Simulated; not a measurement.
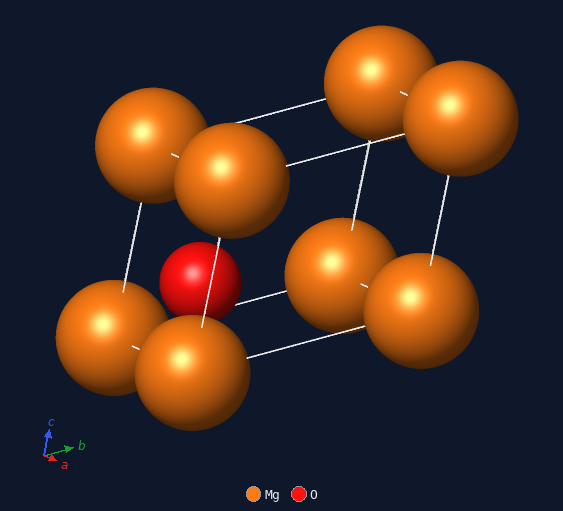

We look at a spheres-only model of the crystal slightly off an axis. Atoms at the boundary of the simulation cell (the box) are drawn once for each face, edge or corner they touch.

The calculation's input:
```yaml
crystal:
  lattice:
    - [0.0, 2.3062147631, 2.3062147631]
    - [2.3062147631, 0.0, 2.3062147631]
    - [2.3062147631, 2.3062147631, 0.0]
  atoms:
    - { symbol: Mg, position: [0.0, 0.0, 0.0] }
    - { symbol: O, position: [0.25, 0.25, 0.25] }
basis:
  ecutwfc: 420
kpoints:
  mp_grid: { grid: [8, 8, 8] }
  band_path:
    path:
      - [[0.0, 0.0, 0.0], [-0.5, -0.5, 0.0], [-0.375, -0.375, 0.25]]
      - [[-0.375, 0.0, 0.375], [0.0, 0.0, 0.0], [0.0, 0.0, 0.5], [-0.5, -0.25, 0.25], [-0.5, -0.5, 0.0]]
    npoints: 14
hamiltonian:
  xc: pbe
scf:
  occupations: { method: gaussian, width: 0.02 }
  n_extra_bands: 6
output:
  forces: true
  stress: true
  eigenvalues: true
  populations: true
  dos: { projected: true, de: 0.02, nscf_kmesh: { grid: [12, 12, 12] } }
  bader: true
  write_density: true
  write_potential: true
  elf: true
  volumetric_format: npy
```
Run as:
```sh
dft run input.yaml --threads 1 --pin off --max-ram 2048MiB --backend cpu --events-out ev --progress --plain --runs-dir out
```

Level of theory and settings: DFT PBE, scalar-relativistic, plane waves, PAW, wavefunction cutoff 420 eV, Brillouin-zone sampling on an 8×8×8 mesh, Gaussian smearing of 0.02 eV, no spin polarisation.

What net charge does each kind of atom have (Bader)?

Mg +1.70 e; O -1.70 e. The transfer is large, as in an ionic solid.

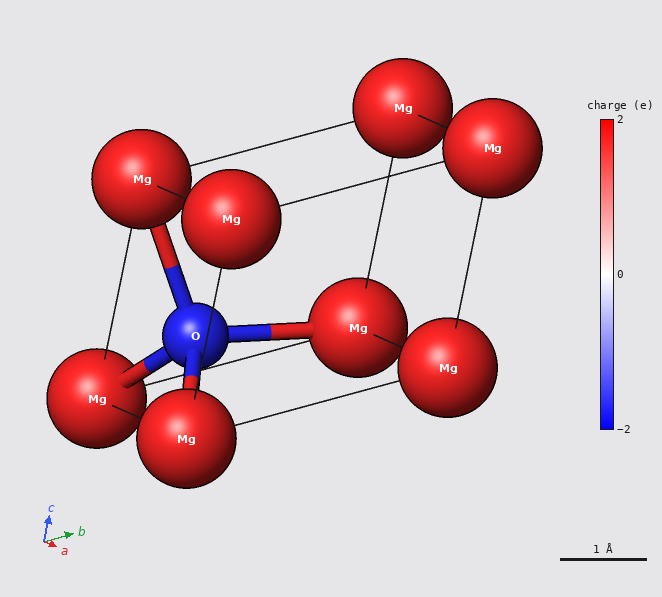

The atoms coloured by those charges.

The cell started as a structure type filled with these elements by a generator (whether the compound takes this form wasn't checked). Earlier steps of the study may have refined or changed the cell and positions. An electronic-structure calculation with the program was run on it.

The PBE single point behind this (2 atoms in its input) took 13 s on one thread of Arm Neoverse V1, with a peak memory of 0.26 GiB. The host was shared, and the program was a development build.
